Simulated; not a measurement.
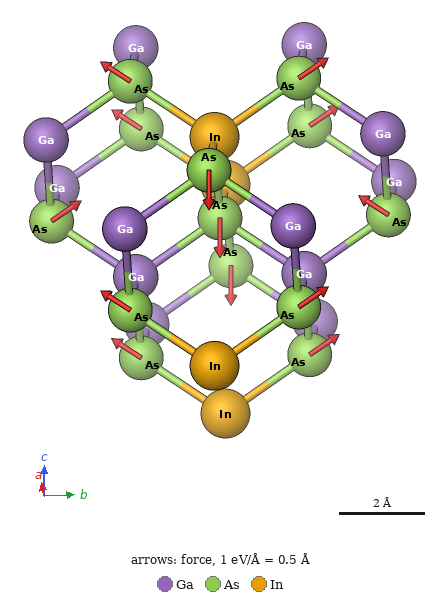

Starting geometry of solid InGa$_{2}$As$_{3}$ (a generated structure, set up in Imm2) with the computed forces as red arrows. Style: ball-and-stick. Shown: the atoms within 5.0 Å of the atom that moves most (axes of the conventional cell (2 times the calculation's cell)), from a free direction. Lengths and directions refer to the drawn axes.

All numbers below come from an electronic-structure code, DFT, PBE, plane waves, PAW.

The input:
```yaml
crystal:
  lattice:
    - [-1.9942656824, 5.9827970471, 2.820317575]
    - [1.9942656824, -5.9827970471, 2.820317575]
    - [1.9942656824, 5.9827970471, -2.820317575]
  atoms:
    - { symbol: Ga, position: [0.6666666667, 1.0, 0.6666666667] }
    - { symbol: As, position: [0.4166666667, 0.25, 0.1666666667] }
    - { symbol: Ga, position: [0.3333333333, 0.0, 0.3333333333] }
    - { symbol: As, position: [0.0833333333, 0.25, 0.8333333333] }
    - { symbol: In, position: [0.0, 0.0, 0.0] }
    - { symbol: As, position: [0.75, 0.25, 0.5] }
kpoints:
  mp_grid: { grid: [8, 8, 8] }
hamiltonian:
  xc: pbe
scf:
  occupations: { method: fermi_dirac, width: 0.02 }
relax:
  f_tol: 0.005
  cell: {}
```

Command:
```bash
dft run input.yaml --threads 2 --pin off --max-ram 29491MiB --backend cpu --events-out ev --progress --plain --runs-dir out
```

**Is this structure relaxed? If not, where do the atoms go?**

It isn't relaxed: the largest force vector, on As6, is 2.00 eV/Å. The atoms end up moving mostly along the starting forces (cosine between the two patterns 0.98). Over 4 accepted moves (5 points after the start) the energy falls by 145 meV per atom. Largest force component: 2 eV/Å at the start, 0.0043 eV/Å at the end. The pressure goes from 11.07 to 0.02 GPa. At 1 point the geometry stayed and the basis and grid were re-selected for the new cell (energy shift of 0.8 meV per atom at most each time). The largest move relative to the cell is that of As6, 0.15 Å along −c. By element the largest moves are As 0.15 Å, Ga 0.03 Å. In stays in place. The volume changes by +13.9 %, with a 3.989 → 4.158 Å (+4.3 %), b 11.966 → 12.490 Å (+4.4 %), c 5.641 → 5.903 Å (+4.7 %). Among the contacts that change: As2–In5 2.442 → 2.673 Å, In5–As6 2.442 → 2.643 Å, Ga1–As2 2.442 → 2.511 Å, As2–Ga3 2.442 → 2.491 Å. Among the angles between lasting bonds that change: Ga1–As6–Ga3 109.5° → 116.0°, In5–As6–In5 109.5° → 103.7°, As6–In5–As6 109.5° → 103.7°. The space group stays Imm2 (No. 44). The run took 2 min on 2 threads of AMD EPYC 7R13 Processor (Zen 3), with other jobs on the host, peak memory 0.94 GiB.
